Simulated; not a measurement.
```cif
data_structure
_symmetry_space_group_name_H-M 'P 1'
_symmetry_Int_Tables_number 1
_cell_length_a 3.0752
_cell_length_b 3.0752
_cell_length_c 15.0652
_cell_angle_alpha 90.000
_cell_angle_beta 90.000
_cell_angle_gamma 120.000
_cell_volume 123.38
loop_
_atom_site_label
_atom_site_type_symbol
_atom_site_fract_x
_atom_site_fract_y
_atom_site_fract_z
_atom_site_occupancy
Co1 Co 0.33333 0.66667 0.66667 1
Co2 Co 0.66667 0.33333 0.33333 1
Co3 Co 0.00000 0.00000 0.00000 1
O1 O 0.66667 0.33333 0.70833 1
O2 O 0.00000 0.00000 0.37500 1
O3 O 0.33333 0.66667 0.04167 1
Co4 Co 0.66667 0.33333 0.83333 1
Co5 Co 0.00000 0.00000 0.50000 1
Co6 Co 0.33333 0.66667 0.16667 1
O4 O 0.00000 0.00000 0.87500 1
O5 O 0.33333 0.66667 0.54167 1
O6 O 0.66667 0.33333 0.20833 1
```

Space group F-43m (the run itself found R3m); started from the zinc blende prototype, which need not be the ambient phase; computed pressure about 4 GPa in this cell; spin-polarised.

Level of theory: DFT PBEsol, scalar-relativistic, plane waves, PAW.

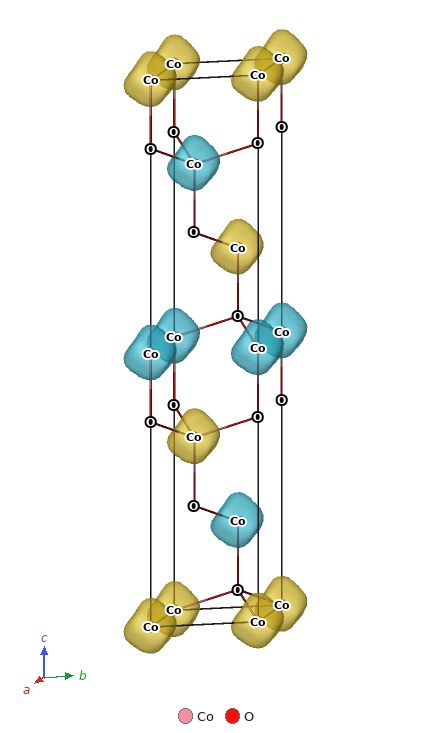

CoO. Isosurfaces of the magnetisation density (up minus down) at +0.3 (yellow) and −0.3 e/Å³ (cyan), seen slightly off an axis. Sticks mark near contacts.

In a PAW calculation such maps are meaningful between the atoms, not at the nuclei.

Q: Describe the spin distribution.

A: The largest spin moments sit on Co: +1.8 μB (×3) and −1.8 μB (×3) in one cell of 12 atoms, with smaller moments on other sites: O (±0.13 μB): antiferromagnetic in this solution, which needn't be the ground state, with some nearest magnetic neighbours parallel and some opposed. The cell of the calculation (4 atoms) carries 0.0 μB of net spin moment.

Time and hardware: a run of the PBEsol single point behind this (4 atoms in its input) needed 64 s (wall time) on one thread of Intel Xeon Platinum 8488C (Sapphire Rapids), with a peak memory of 0.68 GiB. The command was `dft run input.yaml --threads 1 --pin off --max-ram 2560MiB --backend cpu --events-out ev --progress --plain --runs-dir out`. The host was shared with other jobs. The program was a development build.
